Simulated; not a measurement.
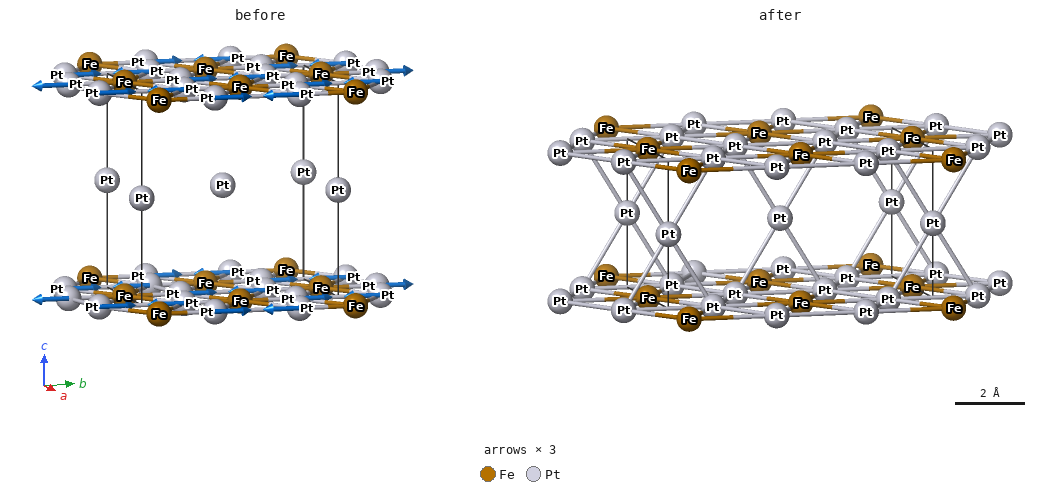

The structure of solid FePt3 (a generated structure, set up in Cmmm) (coarse preliminary run) before (left) and after (right) a relaxation, at one scale. The blue arrows give the displacements (the part carried along by the change of the cell is left out), 3 times their true length.

A ball-and-stick model of the conventional cell (2 times the calculation's cell), seen slightly off an axis. Lengths and directions refer to the drawn axes.

Method: DFT PBE, scalar-relativistic, plane waves, PAW.

The input:
```yaml
crystal:
  lattice:
    - [1.8625129, -3.00083662, 0.0]
    - [1.8625129, 3.00083662, 0.0]
    - [0.0, 0.0, 6.34986413]
  atoms:
    - { symbol: Fe, position: [0.5, 0.5, 0.0], spin: 4.0 }
    - { symbol: Pt, position: [0.21585882, 0.78414118, 0.0] }
    - { symbol: Pt, position: [0.78414118, 0.21585882, 0.0] }
    - { symbol: Pt, position: [0.0, 0.0, 0.5] }
basis:
  ecutwfc: 420
kpoints:
  mp_grid: { grid: [6, 6, 4] }
hamiltonian:
  xc: pbe
scf:
  occupations: { method: gaussian, width: 0.1 }
  lower_state_search: "off"
output:
  forces: true
  stress: true
  eigenvalues: true
  populations: true
magnetization:
  spin_polarized: true
relax:
  adjacent_minimum: "off"
  f_tol: 0.04
  max_steps: 70
  cell: { stress_tol: 0.4 }
```

Command:
```bash
dft run input.yaml --threads 4 --pin off --max-ram 8192MiB --backend cpu --events-out ev --progress --plain --runs-dir out
```

**Describe what moved and what it gained.**

The largest moves relative to the cell, 0.38 Å, are those of Pt2 and Pt3. Pt3 goes along −b. Fe stays in place. The drawn cell changes as follows: a 3.725 → 4.448 Å (+19.4 %), b 6.002 → 8.080 Å (+34.6 %), c 6.350 → 4.409 Å (−30.6 %); the volume changes by +11.6 %. Near-neighbour distances that change, for instance: Fe1–Pt2 1.705 → 2.673 Å, Pt2–Pt4 3.429 → 2.594 Å, Pt2–Pt3 1.907 → 2.579 Å, Fe1–Pt2 (another image) 2.269 → 2.610 Å. New near contacts form: Pt2–Pt4 (3.43 → 2.59 Å), Pt3–Pt4 (3.43 → 2.59 Å). Bond angles that change, for instance: Pt3–Pt2–Pt3 155.2° → 119.1°, Fe1–Pt2–Pt3 157.6° → 178.9°, Fe1–Pt2–Pt3 77.6° → 59.6°. The space group stays Cmmm (No. 65). The energy falls by 8208 meV per atom in 12 accepted moves (14 points after the start). Largest force component: 39 eV/Å at the start, 0.029 eV/Å at the end. The pressure goes from 197.32 to −0.30 GPa. At 2 points the geometry stayed and the basis and grid were re-selected for the new cell (energy shift of 141 meV per atom at most each time).

Cost: the PBE cell relaxation behind this (4 atoms in its input) took 2 min on 4 threads of Intel Xeon at 2.7 GHz, with a peak memory of 0.59 GiB. The host was shared, so the time is rough. The program was a development build.
